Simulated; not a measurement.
```yaml
crystal:
  lattice:
    - [3.05410, 0.00000, 0.00000]
    - [0.00000, 3.11211, 0.00000]
    - [0.00000, 0.00000, 4.87711]
  atoms:
    - { symbol: Mg, position: [0.00000, 0.00000, 0.00000] }
    - { symbol: Se, position: [0.00000, 0.50000, 0.50000] }
```

Space group Pmmm; a generated structure, not necessarily the stable one; computed pressure about 3 GPa in this cell.

Level of theory: Kohn-Sham DFT of a periodic cell, BLYP, built-in PAW.

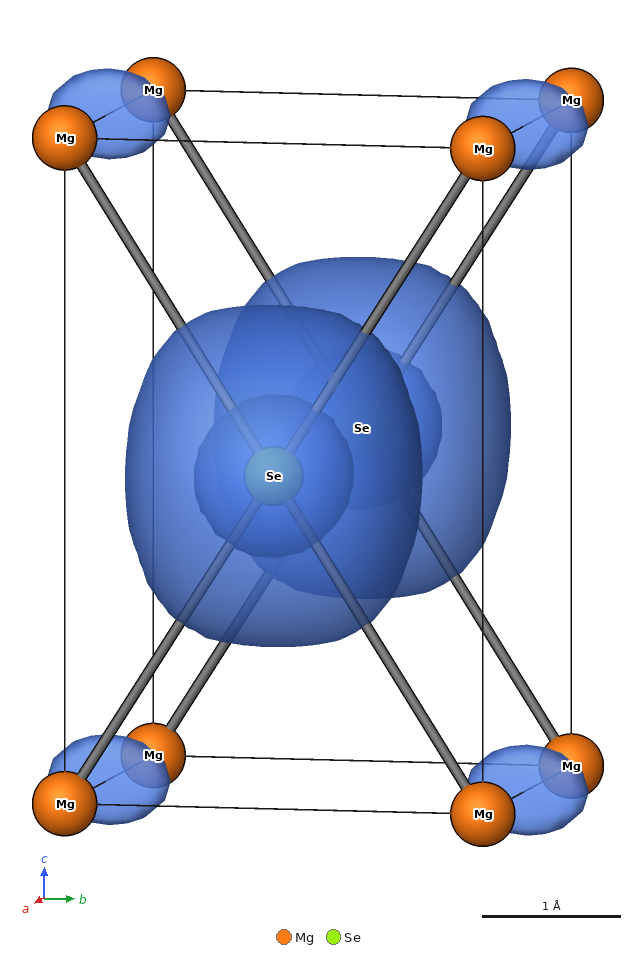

MgSe. Isosurface of the ELF at 0.7 (blue), seen slightly off an axis. Only the valence region is drawn (cores and ρ < 0.01 e/Å³ removed). Sticks mark near contacts.

Identify the bonds, lone pairs and shells in this picture.

The surface consists of one region wrapped around Se (its valence shell) and one pocket between the atoms, centred on no nucleus (multi-centre or interstitial), counted in one cell of 2 atoms. Any copies at cell faces, edges or corners count once. Profiles from the grid: Mg–Se (2.89 Å): the ELF is about 0.60 at the midpoint.

Time and hardware: the BLYP band structure behind this (2 atoms in its input) took 5 s on 2 threads of Arm Neoverse V1, with a peak memory of 0.37 GiB. Launch command: `dft run input.yaml --threads 2 --pin off --max-ram 5632MiB --backend cpu --events-out ev --progress --plain --runs-dir out`. The host was shared, and the program was a development build.
